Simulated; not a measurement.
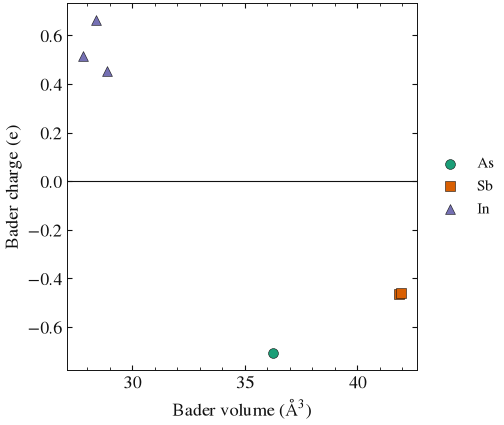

Bader charges of the atoms (positive: electrons lost), against the volumes of their basins.

Structure: In3Sb2As, space group P3m1, 6 atoms in the cell.

Level of theory: DFT PBE, scalar-relativistic, plane waves, PAW, no spin polarisation, 12×12×4 k mesh, Gaussian smearing of 0.1 eV.

Which way does charge flow, and how much?

The Bader charges are In from +0.45 to +0.66 e, Sb −0.46 e and As −0.71 e. Summed over the cell, In gives up most (1.6 e) and Sb takes most (0.9 e).

Which atoms take the most room?

Sb has the largest basins, 41.9 Å³ on average, and In the smallest, 28.3 Å³.

Are all In atoms alike?

The charges of the In atoms differ by up to 0.21 e, so they sit on unlike sites.

The structure is an invented one, so it need not be a known or stable phase.

Timing: the PBE single point behind this (6 atoms in its input) took 7.7 min of wall time on one thread of Arm Neoverse V1, with a peak memory of 1.2 GiB. The host was shared, so the time is rough. The program was a development build.
